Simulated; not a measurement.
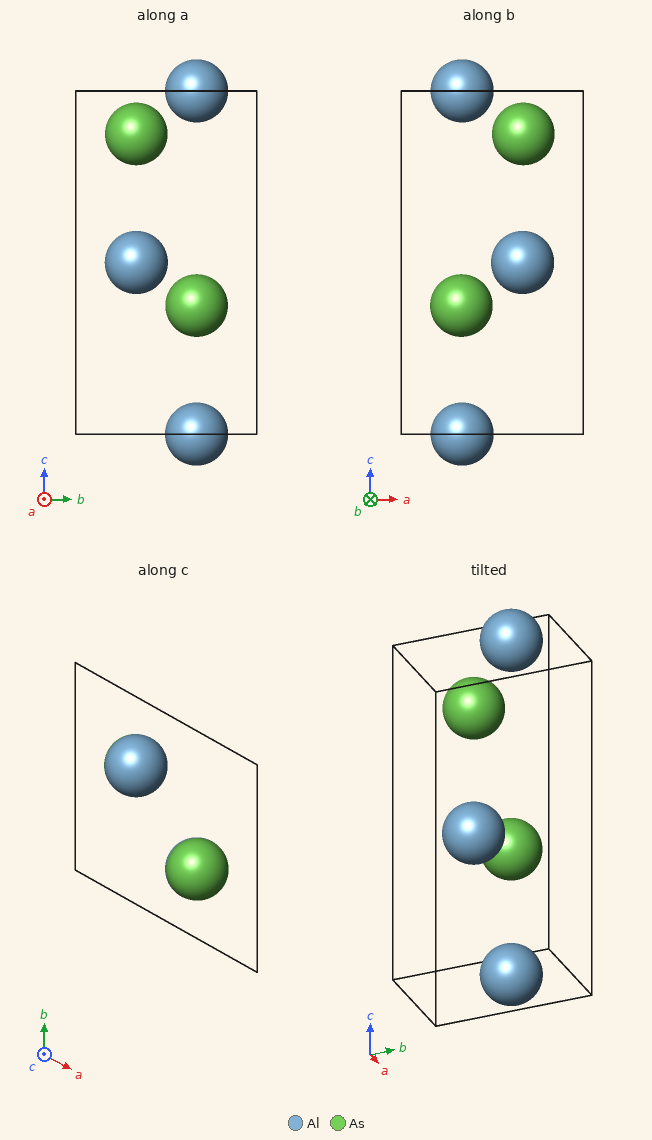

Spheres-only representation of a periodic structure, projected along the a axis, along the b axis, along the c axis and slightly off an axis. One unit cell is framed, with atoms on its boundary repeated.

Lattice parameters: a = 4.0071 Å, b = 3.9810 Å, c = 6.5841 Å, α = 90.000°, β = 90.000°, γ = 119.354°.

Record the structure as a CIF in P1 with every atom of the cell, with free fractional coordinates to two decimals.

```cif
data_structure
_symmetry_space_group_name_H-M 'P 1'
_symmetry_Int_Tables_number 1
_cell_length_a 4.0071
_cell_length_b 3.9810
_cell_length_c 6.5841
_cell_angle_alpha 90.000
_cell_angle_beta 90.000
_cell_angle_gamma 119.354
_cell_volume 91.55
loop_
_atom_site_label
_atom_site_type_symbol
_atom_site_fract_x
_atom_site_fract_y
_atom_site_fract_z
_atom_site_occupancy
Al1 Al 0.33 0.67 0.00 1
Al2 Al 0.67 0.33 0.50 1
As1 As 0.33 0.67 0.37 1
As2 As 0.67 0.33 0.87 1
```

Provenance: a structure type filled with these elements by a generator (whether the compound takes this form wasn't checked). The cell was then strained or its atoms displaced on purpose. A calculation with the program used it as input.

Time and hardware: the PBE single point behind this (4 atoms in its input) took 12 s of wall time on 4 threads of Arm Neoverse V1, with a peak memory of 0.63 GiB. Launch command: `dft run input.yaml --threads 4 --pin off --max-ram 4608MiB --backend cpu --events-out ev --progress --plain --runs-dir out`. The host was shared, and the program was a development build.
